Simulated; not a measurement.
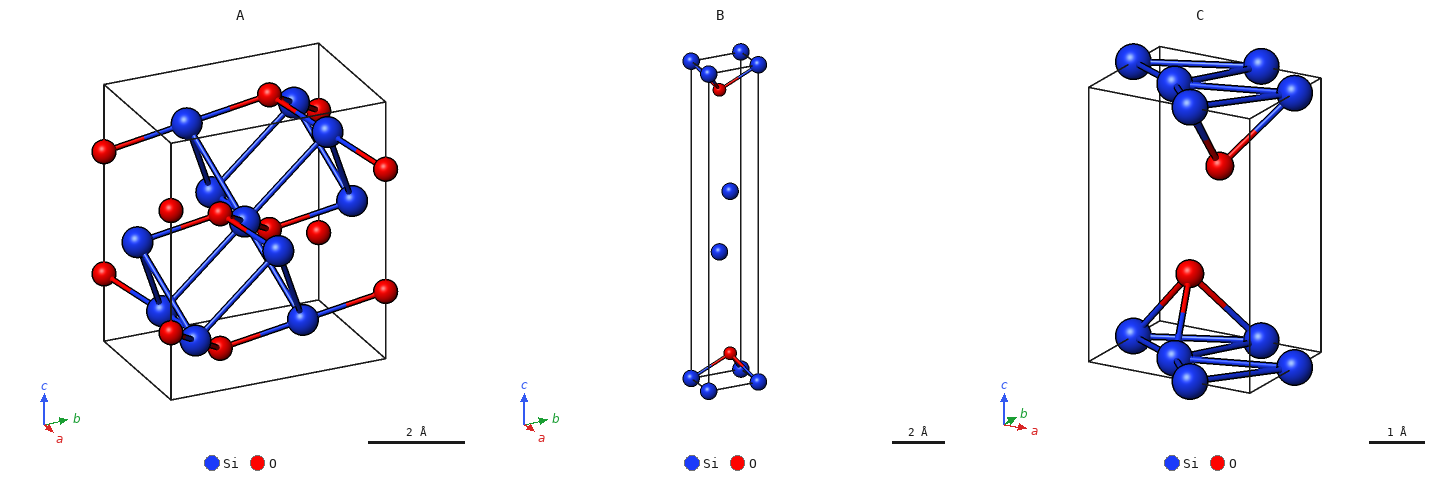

Three structures of Si₃O₂, each relaxed to rest (conventional cells in solid outline, small ones repeated, each panel with its own scale). Method: DFT PBE, scalar-relativistic, plane waves, PAW, without spin polarisation.

> What are the structures shown?

A: 15 atoms a cell on a rhombohedral (trigonal R) lattice, R-3m; B: 5 atoms a cell on a primitive hexagonal lattice, P-3m1; C: 5 atoms a cell on a primitive hexagonal lattice, P321.

> Rank them by energy, lowest first.

B, then A (+419 meV/atom) and C (+945 meV/atom), energies at zero smearing.

> Collect the results in a table.

| panel | structure | E − E(lowest) (meV/atom) | volume (Å³/atom) | gap (eV) |
| --- | --- | --- | --- | --- |
| B | P-3m1 | 0 | 15.8 | metal |
| A | R-3m | 419 | 12.1 | metal |
| C | P321 | 945 | 16.7 | metal |

Some of these may be structure types tried for this composition rather than known phases, and the most stable form need not be among them. Gaps are taken on the k-mesh, the band path or extra points of each run.

Run times: 3 timed runs behind this (PBE cell relaxation; inputs of 5 atoms) took 64 s to 5.7 min of wall time each, on one thread of Intel Xeon Platinum 8259CL (Skylake/Cascade Lake). The hosts were shared, so the times are rough. The program was a development build.
